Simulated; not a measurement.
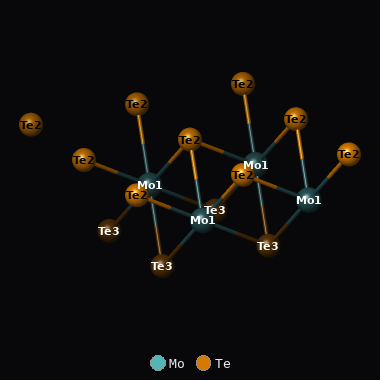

The system is Br on a two-dimensional sheet of Te₂Mo of the 1T type (3 atoms of substrate and one adsorbate in a 1 × 1 cell); the picture shows it without the atoms that are moved over the map. Br is moved over the surface cell; relaxed at each place: the height of the adsorbate's atoms; substrate rigid; the origin of the map has the adsorbate above Te2. Places are given modulo a cell vector. The map is drawn in real space over the plane of the surface. The scan uses a 6 × 6 grid; 10 points were computed and 26 follow by symmetry. Energies are in meV, from the lowest grid point. With one adsorbate in each 1 × 1 cell, its nearest image is 3.4 Å away, so neighbouring adsorbates interact. These are results of an electronic-structure code, DFT PBE+D3(BJ), scalar-relativistic, plane waves, PAW, not measurements. Settings: cutoff 420 eV, k-mesh 9×9×1, gaussian smearing 0.1 eV, spin-polarised.

Range: position of Br4 along the first surface vector from 0.000 to 0.833; position of Br4 along the second surface vector from 0.000 to 0.833.

> Predict the map.

The lowest grid point is at a threefold hollow over a third-layer Te atom, (2/6, 4/6) of the cell vectors. The highest grid point, the top site over a surface Te atom, (0/6, 0/6) of the cell vectors, lies 346 meV above the lowest. At the lowest point the adsorbate has 3 Te at 3.02 Å as nearest neighbours, at the highest 1 Te at 3.47 Å. Its relaxed height above the top atom is 2.27 Å at the lowest and 3.47 Å at the highest point.

```tsv
second ↓, first →	0/6	1/6	2/6	3/6	4/6	5/6
5/6	323	263	90	90	263	323
4/6	240	90	0	90	240	272
3/6	134	90	90	134	180	180
2/6	240	263	240	180	140	180
1/6	323	323	272	180	180	272
0/6	346	323	240	134	240	323
```

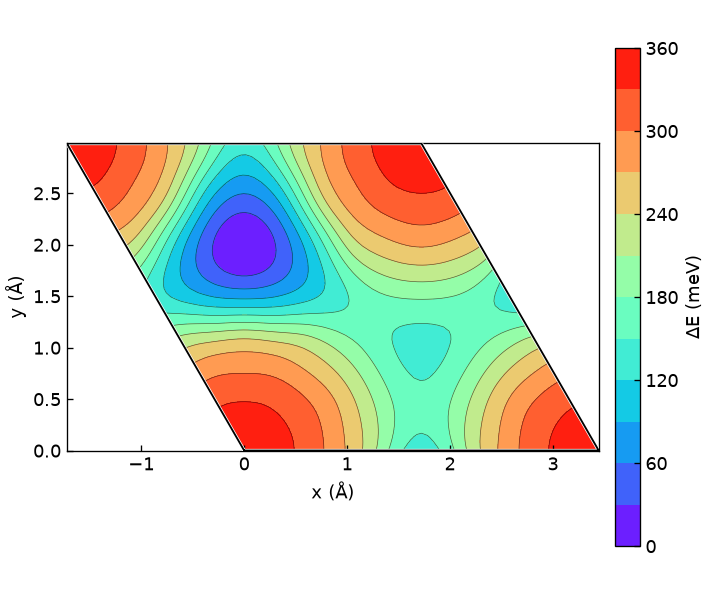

The picture shows filled contours, the outline of one cell of the plane. Between grid points the surface is interpolated.

Time for the 10 points that were run: 27 min on 2 threads of Arm Neoverse N1, on a shared host.

PAW datasets: the set soft_1.
